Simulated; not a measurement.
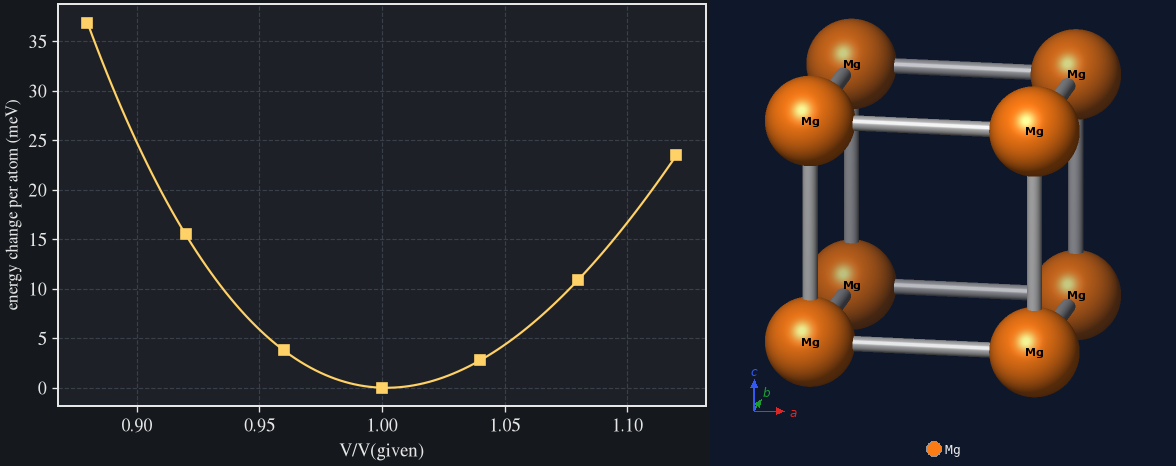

The picture above shows the energy change per atom against V/V(given) for Mg, space group Pm-3m (No. 221). The conventional cell is drawn beside the plot.

Starting cell:
```
Mg
1.0
     2.95812    0.00000    0.00000
     0.00000    2.95812    0.00000
     0.00000    0.00000    2.95812
Mg
1
Direct
  0.00000 0.00000 0.00000
```

Method: plane-wave DFT, scalar-relativistic PAW made under PBE with cores redone for the functional, no dispersion; the given relaxed cell is scaled uniformly, energy at zero smearing counts from the unscaled cell, pressure at the given Fermi-Dirac smearing is positive in compression. Level: LDA, no spin polarisation.

wave cutoff 420 eV; smearing width 0.1 eV; k mesh 12×12×12.

V(given) is 25.88 Å³/atom.

This calculation gives: equilibrium volume 25.93 Å³/atom and bulk modulus 25.0 GPa.

Now the level changes from LDA to BLYP, each curve being scaled from that level's own relaxed cell. The second calculation uses k mesh 11×11×11. How do these quantities change?

The equilibrium volume rises from 25.93 to 29.53 Å³/atom (+14 %) and the bulk modulus falls from 25.0 to 16.9 GPa (−32 %). As usual, the local density approximation binds more tightly than this gradient-corrected functional.

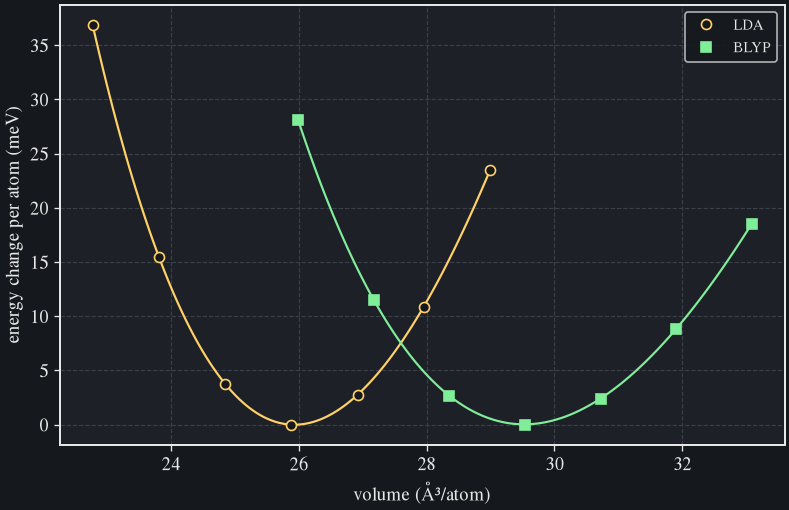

The two results together.

V0 and the bulk modulus come from third-order Birch–Murnaghan fits.

Run times: 14 timed runs behind this took 0.42 to 0.82 s of wall time each (median 0.54 s), on 2 threads of Intel Xeon Platinum 8375C (Ice Lake), where recorded. Some hosts were shared with other jobs. The program was a development build.
